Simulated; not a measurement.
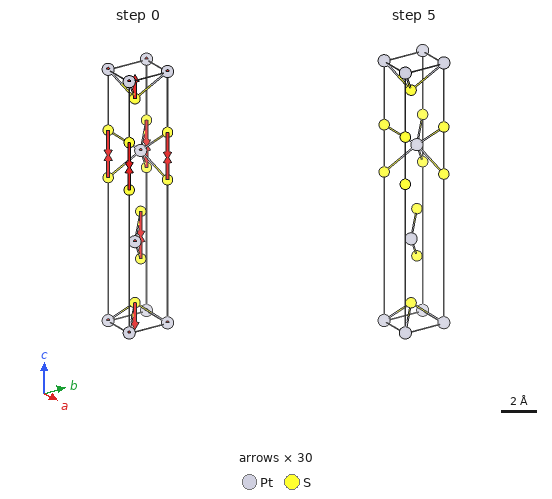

The structure of solid PtS2 (built on the 3R (MoS2) bulk type) before (left) and after (right) a relaxation, at one scale. The red arrows give the displacements (the part carried along by the change of the cell is left out), magnified 30 times.

The picture is a ball-and-stick view of the conventional cell (3 times the calculation's cell), seen slightly off an axis. Lengths and directions refer to the drawn axes.

All numbers below come from DFT, r2SCAN+rVV10, plane waves, PAW. Settings: plane-wave cutoff 500 eV; k-point mesh 8 × 8 × 8; occupations fermi dirac; smearing width 0.03 eV; no spin polarisation; cell and atoms relaxed; force threshold 0.01 eV/Å; at most 120 steps.

Question: Describe what moved and what it gained.

Answer: The largest move relative to the cell is that of an S atom, 0.054 Å along −c. By element the largest moves are S 0.054 Å, Pt 0.005 Å. The drawn cell changes as follows: a = b 3.461 → 3.478 Å (+0.5 %), c 14.806 → 15.307 Å (+3.4 %); the volume changes by +4.4 %. Among the contacts that change: Pt–S 2.465 → 2.476 Å. The space group stays R3m (No. 160). Over 4 accepted moves (5 points after the start) the energy falls by 6.8 meV per atom. Largest force component: 0.081 eV/Å at the start, 0.0075 eV/Å at the end. The pressure goes from 2.50 to 0.00 GPa. The SCF was repeated once at an unchanged geometry on a basis and grid sized afresh for the cell, which shifted the energy by 0.2 meV per atom at most. The run took 59 s on 2 threads of Arm Neoverse V2, with other jobs on the host, peak memory 0.58 GiB.
